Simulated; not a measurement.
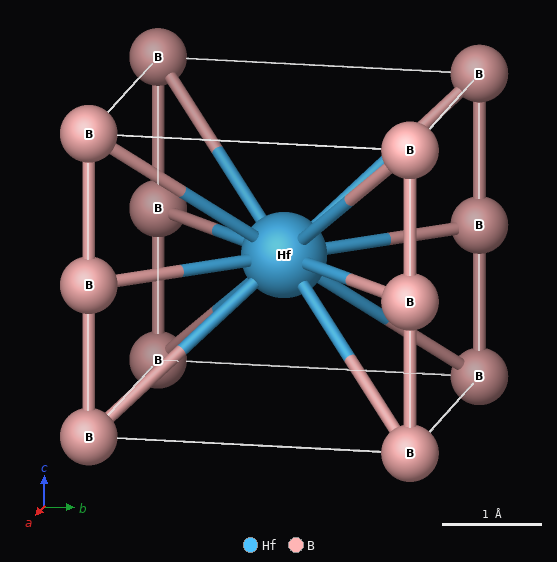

Drawn in the ball-and-stick manner and seen slightly off an axis. The lines enclose the conventional unit cell; boundary atoms appear with their images. Cell: a = 3.35 Å, b = 3.35 Å, c = 3.18 Å, α = 90.00°, β = 90.00°, γ = 90.00°.

Provenance: a random cell made by a generator, so it need not be a real form of the compound. Earlier steps of the study, as a rule a relaxation of our own, may have changed the cell and positions, so they can lie some per cent off the listed ones. It was run through an electronic-structure code as a DFT input.

Q: In words:

A: The structure is one of HfB2. The symmetry is that of P4/mmm (No. 123), on a primitive tetragonal lattice. Atoms per cell: 3 (1 Hf, 2 B). Counting contacts within bonding distance, the coordination numbers are Hf 14 and B 6 to 10 (mean 8.0). Some metal-metal contacts may not be counted.

Theory: DFT PBE, scalar-relativistic, plane waves, PAW. Numerical settings: an energy cutoff of 420 eV, a 14×14×14 grid in reciprocal space, Gaussian smearing of 0.1 eV, no spin polarisation.

Q: What is the band gap, if any?

A: No gap: in this calculation bands cross the Fermi level.

Q: Estimate the Bader charges.

A: Hf +1.47 e; B -1.07 to -0.40 e.

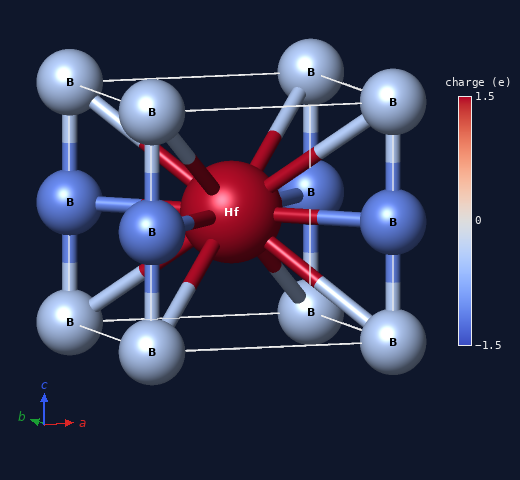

The atoms coloured by those charges. The run's cell of 3 atoms is drawn.

Q: Do the forces and the stress vanish for this geometry?

A: Yes. All forces vanish to within 0.01 eV/Å. The pressure is 0.0 GPa, close to zero.

Cost: a run of the PBE single point behind this (3 atoms in its input) took 81 s of wall time on one thread of Arm Neoverse N1, with a peak memory of 0.49 GiB. Command: `dft run input.yaml --threads 1 --pin off --max-ram 2560MiB --backend cpu --events-out ev --progress --plain --runs-dir out`. The host was shared with other jobs. The program was a development build.
